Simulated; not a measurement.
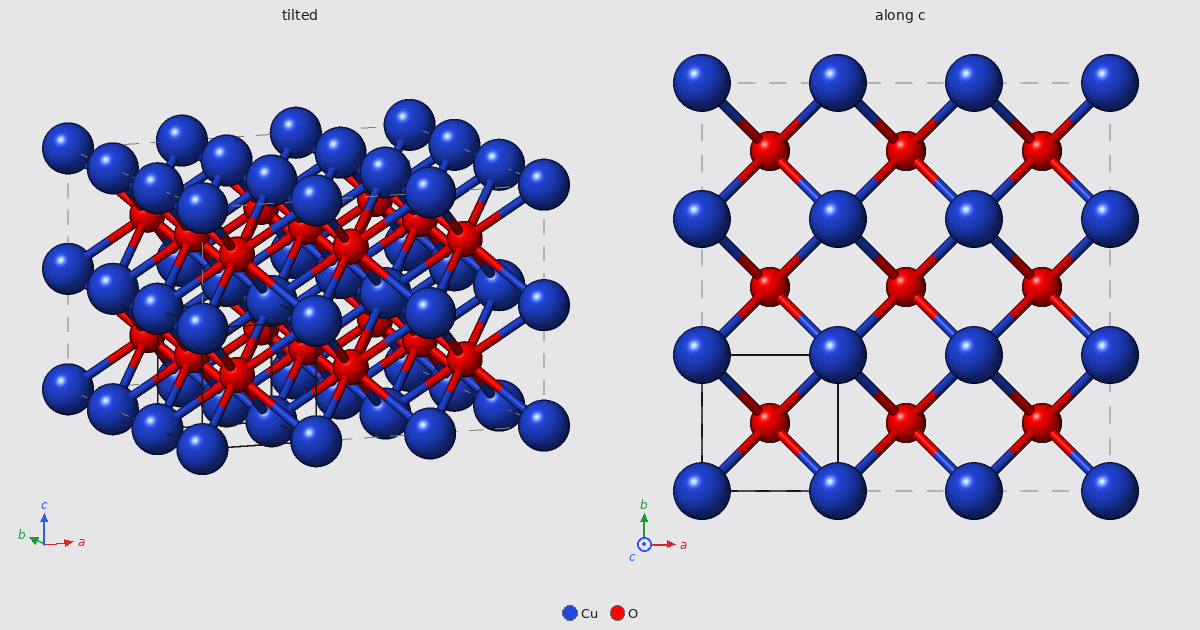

View slightly off an axis and along the c axis, drawn as a ball-and-stick model. The solid frame is a single conventional unit cell within a 3×3×2 block.

CuO, space group Pm-3m (No. 221), a = 2.65 Å, b = 2.65 Å, c = 2.65 Å, α = 90.00°, β = 90.00°, γ = 90.00°.

Calculation details: DFT PBE, scalar-relativistic, plane waves, PAW; a basis cut at 420 eV, k-point mesh 20×20×20, Gaussian smearing of 0.1 eV, collinear spins. The state is ferromagnetic, in a cell of 2 atoms.

What is the electronic character?

A metal: bands cross the Fermi level.

Would the cell expand or shrink if it could?

The computed pressure is 0.0 GPa, close to zero.

It derives from a random cell made by a generator, so it need not be a real form of the compound. Earlier steps of the study, as a rule a relaxation of our own, may have changed the cell and positions, so they can lie some per cent off the listed ones. It was the input of a calculation with the program.

The run behind this (2 atoms in its input, 2 SCF iterations) took 36 s of wall time on one thread of Intel Xeon Platinum 8259CL (Skylake/Cascade Lake), with a peak memory of 0.49 GiB. The host was shared, and the program was a development build.
